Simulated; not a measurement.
System: YAs, space group Fm-3m (No. 225) (cell built by us, not taken from a database).

Starting cell:
```yaml
crystal:
  lattice:
    - [0.00000, 2.91302, 2.91302]
    - [2.91302, 0.00000, 2.91302]
    - [2.91302, 2.91302, 0.00000]
  atoms:
    - { symbol: Y, position: [0.50000, 0.50000, 0.50000] }
    - { symbol: As, position: [0.00000, 0.00000, 0.00000] }
```

Input of one of the runs behind the figure:
```
crystal:
  lattice:
    - [0.0, 2.9323141279, 2.9323141279]
    - [2.9323141279, 0.0, 2.9323141279]
    - [2.9323141279, 2.9323141279, 0.0]
  atoms:
    - { symbol: "Y", position: [0.5, 0.5, 0.5] }
    - { symbol: As, position: [0.0, 0.0, 0.0] }
basis:
  ecutwfc: 420
  ecutrho_ratio: 4
kpoints:
  mp_grid: { grid: [10, 10, 10] }
hamiltonian:
  xc: pbe
scf:
  occupations: { method: gaussian, width: 0.05 }
output:
  forces: true
  stress: true
  eigenvalues: true
```

Run as:
```bash
dft run input.yaml --threads 2 --pin off --max-ram 2662MiB --backend cpu --events-out ev --progress --plain --runs-dir out
```

Computed with an electronic-structure code: plane-wave density functional theory, PAW datasets, Gaussian smearing 0.05 eV: equation of state, the given cell scaled in volume with shape and atoms relaxed at each volume (as far as symmetry leaves them free); third-order Birch-Murnaghan fit. Level: PBE, no spin polarisation.

PAW set soft_2; wave cutoff 420 eV; k mesh 10×10×10.

V(given) is 24.72 Å³/atom.

Predict the energy above the given cell and pressure against V/V(given). The V/V(given) takes the values 0.945, 0.960, 0.980, 1.000, 1.020, 1.040, 1.070, 1.100.

A third-order Birch–Murnaghan fit gives V0 = 24.72 Å³/atom, B0 = 76.2 GPa and B′ = 3.8. The energy above the given cell is 19.43 meV/atom at V/V(given) 0.945 and 50.42 meV/atom at 1.100; the lowest computed point is at V/V(given) 1.000 (0.00 meV/atom), and no other minimum shows. The pressure falls from 4.8 GPa at V/V(given) 0.945 to −6.0 GPa at 1.100, and changes sign near 1.000. The solid is metallic at every point.

```json
{"V/V(given)": "0.945", "energy above the given cell (meV/atom)": "19.43", "pressure (GPa)": "4.8"}
{"V/V(given)": "0.960", "energy above the given cell (meV/atom)": "10.05", "pressure (GPa)": "3.4"}
{"V/V(given)": "0.980", "energy above the given cell (meV/atom)": "2.45", "pressure (GPa)": "1.6"}
{"V/V(given)": "1.000", "energy above the given cell (meV/atom)": "0.00", "pressure (GPa)": "0.0"}
{"V/V(given)": "1.020", "energy above the given cell (meV/atom)": "2.29", "pressure (GPa)": "-1.5"}
{"V/V(given)": "1.040", "energy above the given cell (meV/atom)": "8.86", "pressure (GPa)": "-2.8"}
{"V/V(given)": "1.070", "energy above the given cell (meV/atom)": "25.88", "pressure (GPa)": "-4.5"}
{"V/V(given)": "1.100", "energy above the given cell (meV/atom)": "50.42", "pressure (GPa)": "-6.0"}
```

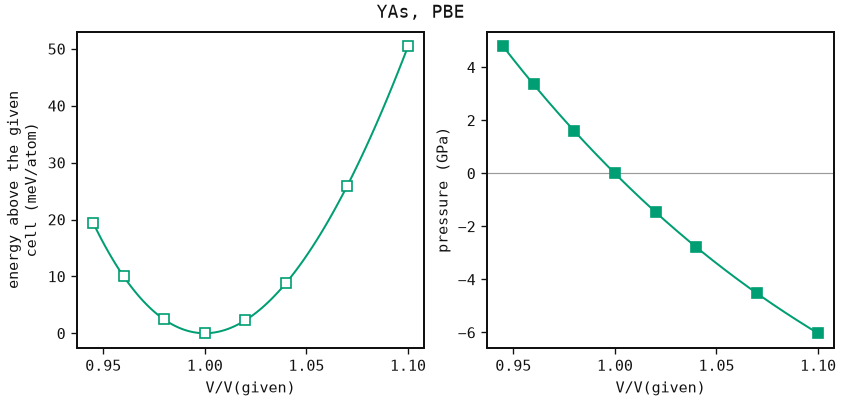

Run times: 8 of the runs behind this (PBE single point; inputs of 2 atoms) needed 1 to 7.9 s of wall time each (median 1.1 s), on 2 threads of Arm Neoverse V2. The hosts were shared, and the program was a development build.
